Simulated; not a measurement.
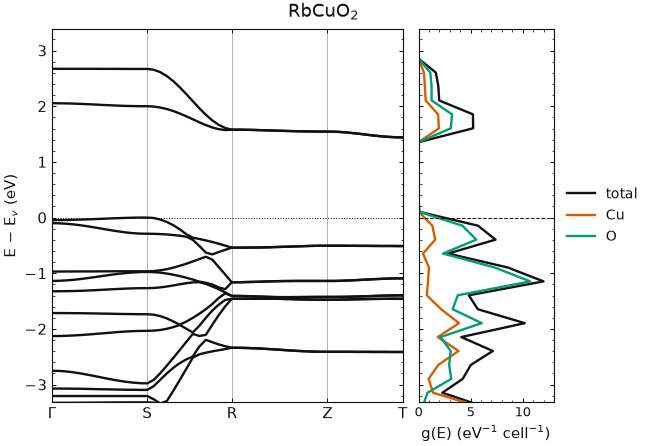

Band structure and density of states. Energies are counted from the top of the valence band. The partial curves are projected on Löwdin-orthogonalised atomic shells.

System: RbCuO$_{2}$, space group Cmcm, 8 atoms in the cell, a structure borrowed from another compound; a = 5.10 Å, b = 6.47 Å, c = 5.30 Å, α = 90.00°, β = 90.00°, γ = 66.82°.

Method: DFT with r2SCAN, PAW plane waves, Ueff = 2.14 eV on Cu d, no spin polarisation, 6×5×5 k mesh, 500 eV cutoff.

### What does the band structure say about the gap?

A semiconductor. The gap along this path is 1.44 eV and indirect, from the valence-band top at S to the conduction-band bottom at T; the smallest direct gap is 1.95 eV, at T.

### What is the character of the states on either side of the gap?

By projected weight, the top eV of the valence band is O (80 %) and Cu (20 %); the bottom eV of the conduction band is O (65 %) and Cu (35 %).

### What are the direct gaps at Z, R and T?

The direct gaps are 2.05 eV at Z, 2.12 eV at R and 1.95 eV at T.

The structure was built from a prototype or by substitution, so it need not be a known phase. The atoms aren't at rest in this cell (largest force 0.3 eV/Å), so the relaxed material can differ.

Cost: the run behind this (8 atoms in its input) took 2.1 min (wall time) on one thread (processor not recorded). The program was a development build.
